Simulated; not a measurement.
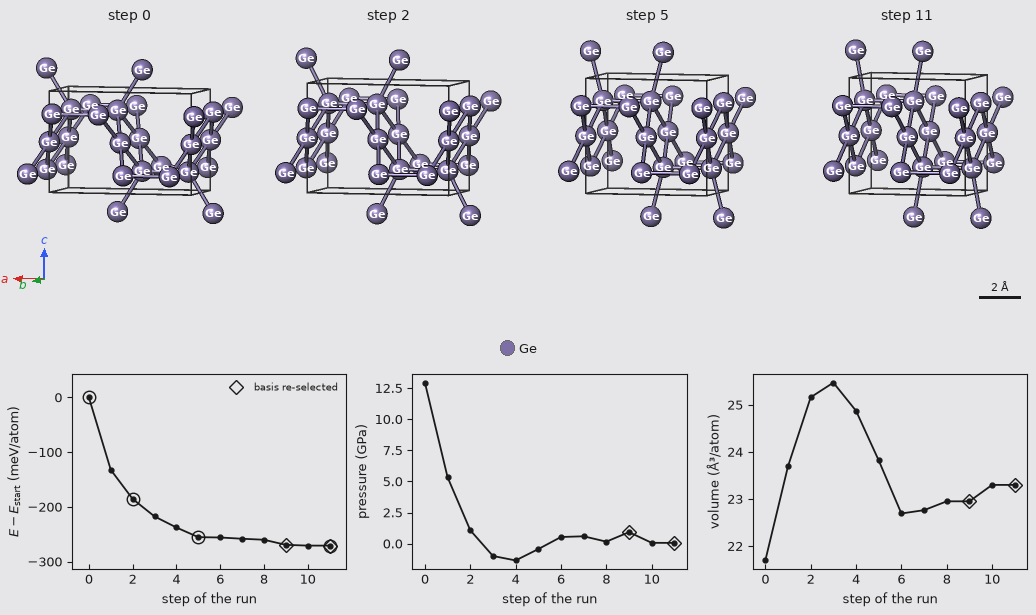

Frames of a relaxation of a crystal of Ge (a generated structure, set up in Pmma) (coarse preliminary run), marked on the history of the run. A ball-and-stick model of the cell of the calculation, seen from a free direction.

The calculation used an electronic-structure code, DFT PBE, scalar-relativistic, plane waves, PAW.

The input:
```yaml
crystal:
  lattice:
    - [7.32384862, 0.0, 0.0]
    - [0.0, 3.51938159, 0.0]
    - [0.0, 0.0, 5.05046093]
  atoms:
    - { symbol: Ge, position: [0.41308753, 0.5, 0.20188061] }
    - { symbol: Ge, position: [0.58691247, 0.5, 0.79811939] }
    - { symbol: Ge, position: [0.91308753, 0.5, 0.79811939] }
    - { symbol: Ge, position: [0.08691247, 0.5, 0.20188061] }
    - { symbol: Ge, position: [0.0, 0.0, 0.5] }
    - { symbol: Ge, position: [0.5, 0.0, 0.5] }
basis:
  ecutwfc: 420
kpoints:
  mp_grid: { grid: [4, 6, 4] }
hamiltonian:
  xc: pbe
scf:
  occupations: { method: gaussian, width: 0.1 }
  lower_state_search: "off"
output:
  forces: true
  stress: true
  eigenvalues: true
relax:
  adjacent_minimum: "off"
  f_tol: 0.04
  max_steps: 70
  cell: { stress_tol: 0.4 }
```

Command:
```bash
dft run input.yaml --threads 1 --pin off --max-ram 2560MiB --backend cpu --events-out ev --progress --plain --runs-dir out
```

Describe the path.

Answer. The largest moves relative to the cell, 0.30 Å, are those of Ge1, Ge2, Ge3 and Ge4. Ge2 goes along [−3 0 −1]. The volume changes by +7.4 %, with a 7.324 → 6.001 Å (−18.1 %), b 3.519 → 4.042 Å (+14.9 %), c 5.050 → 5.763 Å (+14.1 %). Near-neighbour distances that change, for instance: Ge1–Ge6 2.402 → 2.610 Å, Ge1–Ge4 2.389 → 2.532 Å, Ge1–Ge2 2.404 → 2.538 Å. Among the angles between lasting bonds that change: Ge1–Ge2–Ge3 122.0° → 100.6°, Ge1–Ge2–Ge6 113.0° → 126.8°, Ge3–Ge2–Ge6 105.4° → 95.1°. The space group stays Pmma (No. 51). The energy falls by 271 meV per atom in 9 accepted moves (11 points after the start). The largest force component goes from 0.56 to 0.036 eV/Å. Pressure: 12.94 GPa at the start and 0.06 GPa at the end. At 2 points the geometry stayed and the basis and grid were re-selected for the new cell (energy shift of 9.3 meV per atom at most each time). Energy changes below include the shifts from bases selected anew. From step 0 to 2: Ge atoms move most (0.06 Å), volume +16.0 %, energy −185 meV per atom. From step 2 to 5: Ge atoms move most (0.18 Å), volume −5.3 %, energy −69.8 meV per atom. From step 5 to 11: Ge atoms move most (0.08 Å), volume −2.2 %, energy −15.5 meV per atom.

Cost: the PBE cell relaxation behind this (6 atoms in its input) took 2.1 min on one thread of Intel Xeon Platinum 8488C (Sapphire Rapids), with a peak memory of 0.56 GiB. The host was shared with other jobs. The program was a development build.
